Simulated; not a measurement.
The input:

```
crystal:
  lattice:
    - [0.0, 1.9003685517, 1.9003685517]
    - [1.9003685517, 0.0, 1.9003685517]
    - [1.9003685517, 1.9003685517, 0.0]
  atoms:
    - { symbol: V, position: [0.0, 0.0, 0.0], spin: 0.05 }
basis:
  ecutwfc: 500
  ecutrho_ratio: 4
kpoints:
  mp_grid: { grid: [18, 18, 18] }
  band_path:
    path:
      - [[0.0, 0.0, 0.0], [0.5, 0.0, 0.5], [0.625, 0.25, 0.625]]
      - [[0.375, 0.375, 0.75], [0.0, 0.0, 0.0], [0.5, 0.5, 0.5], [0.5, 0.25, 0.75], [0.5, 0.0, 0.5]]
    npoints: 14
hamiltonian:
  xc: r2scan
scf:
  occupations: { method: gaussian, width: 0.05 }
output:
  forces: true
  stress: true
  eigenvalues: true
  populations: true
  dos: { projected: true, de: 0.02, nscf_kmesh: { grid: [27, 27, 27] } }
  bader: true
magnetization:
  spin_polarized: true
checkpoint:
  read: start.run
  write: ck
  compress: false
  write_wavefunctions: false
  write_every: 100000
```

What will the band structure and density of states look like? The path is Γ–X–U|K–Γ–L–W–X.

A metal: 2 bands cross the Fermi level along this path. Bands cross the Fermi level on Γ–X, K–Γ, Γ–L, L–W and W–X, and not on X–U. The density of states at the Fermi level is about 1.6 per eV and cell (mean within 0.25 eV). By projected weight, the states within 0.3 eV of the Fermi level are V 3d almost alone.

Some starting moments didn't survive the run.

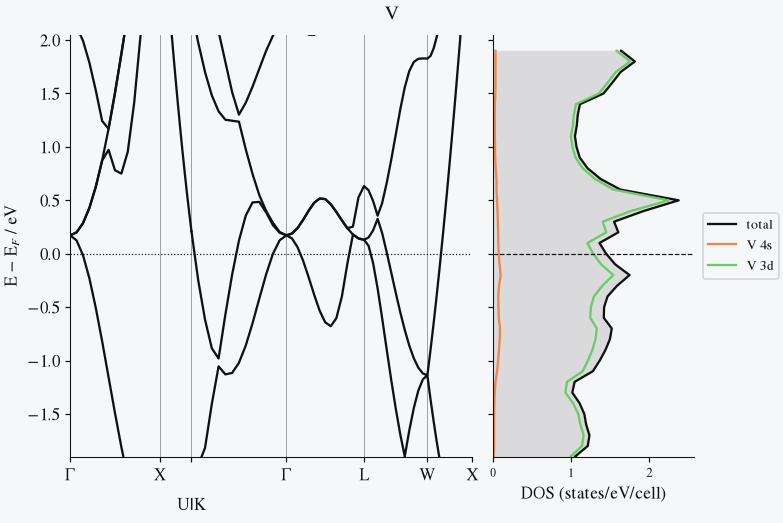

Band structure and density of states. Energies are counted from the Fermi level. The partial curves are projected on Löwdin-orthogonalised atomic shells.

Timing: the r2SCAN single point behind this took 22 s (wall time) on 2 threads (processor not recorded). The program was a development build.
